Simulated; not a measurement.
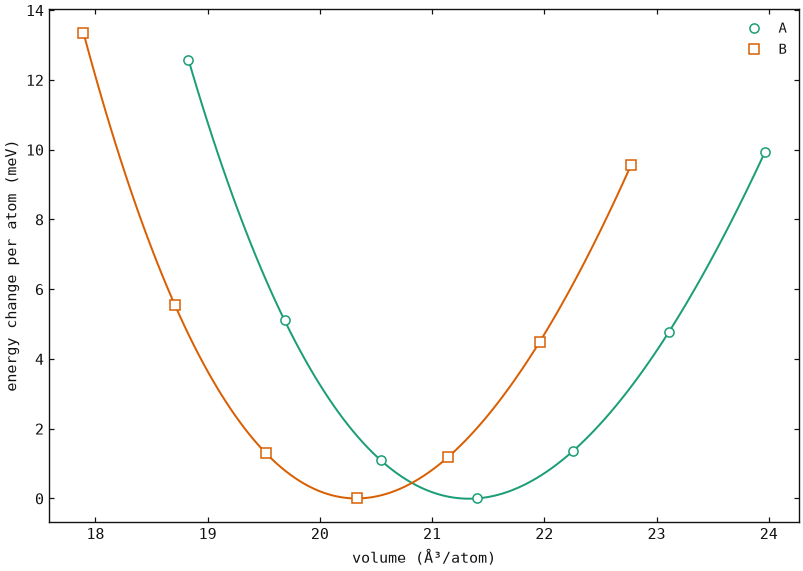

The figure compares two calculations of the energy against volume, each curve from its own zero. The first is for Li, space group Pm-3m (No. 221).

The cell holds 1 atom.

How it was computed, with an electronic-structure code: plane-wave DFT, scalar-relativistic PAW made under PBE with cores redone for the functional, no dispersion; the given relaxed cell is scaled uniformly, energy at zero smearing counts from the unscaled cell, pressure at the given Fermi-Dirac smearing is positive in compression. Level: PBEsol, no spin polarisation.

```
       setting     value
   wave cutoff    420 eV
smearing width    0.1 eV
        k mesh  13×13×13
```

In the second, the level changes from PBEsol to revPBE, each curve being scaled from that level's own relaxed cell.

**Which of A and B is the second calculation, and what did the change do?**

A. The equilibrium volume rises from 20.33 to 21.33 Å³/atom (+4.9 %) and the bulk modulus falls from 12.3 to 11.6 GPa (−5.7 %).

V0 and the bulk modulus come from third-order Birch–Murnaghan fits.

Wall time of the runs: PBEsol equation of state (7 runs), 0.31 to 0.45 s each on 2 threads of Arm Neoverse V2; revPBE equation of state (7 runs), 0.41 to 0.68 s each on 2 threads (processor not recorded). Each time covers all that its run computed. Some hosts were shared, so the times are rough. The program was a development build.
